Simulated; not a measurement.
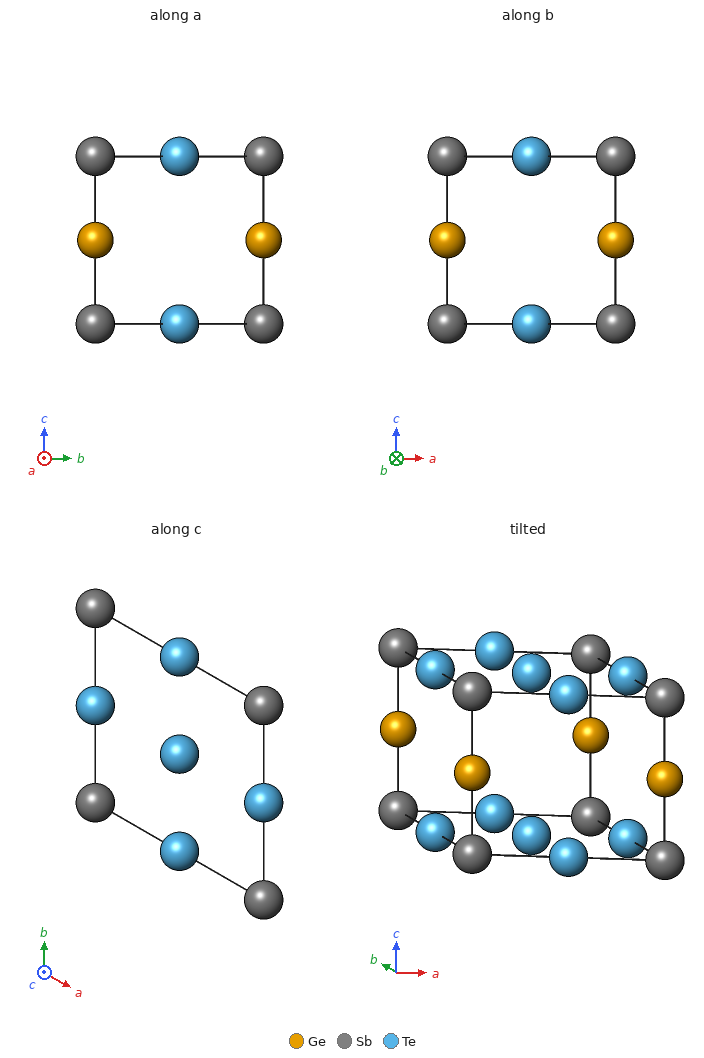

A spheres-only rendering, viewed along the a axis, along the b axis, along the c axis and slightly off an axis. The edges of the conventional unit cell are marked.

Lattice parameters: a = 6.424 Å, b = 6.424 Å, c = 5.540 Å, α = 90.00°, β = 90.00°, γ = 120.00°. Put a along x and b in the xy plane.

Record the structure as a POSCAR file.

```
Ge Sb Te
1.0
     6.424    0.000    0.000
    -3.212    5.563    0.000
     0.000    0.000    5.540
Ge Sb Te
1 1 3
Direct
  0.0000 0.0000 0.5000
  0.0000 0.0000 0.0000
  0.5000 0.0000 0.0000
  0.0000 0.5000 0.0000
  0.5000 0.5000 0.0000
```

Origin of the cell: a random cell made by a generator, so it need not be a real form of the compound. The picture shows the end point of a geometry optimisation with the program, DFT PBE, scalar-relativistic, plane waves, PAW.

Timing: the PBE cell relaxation behind this (5 atoms in its input) took 72 s on one thread of Intel Xeon Platinum 8259CL (Skylake/Cascade Lake), with a peak memory of 0.67 GiB. The host was shared, and the program was a development build.
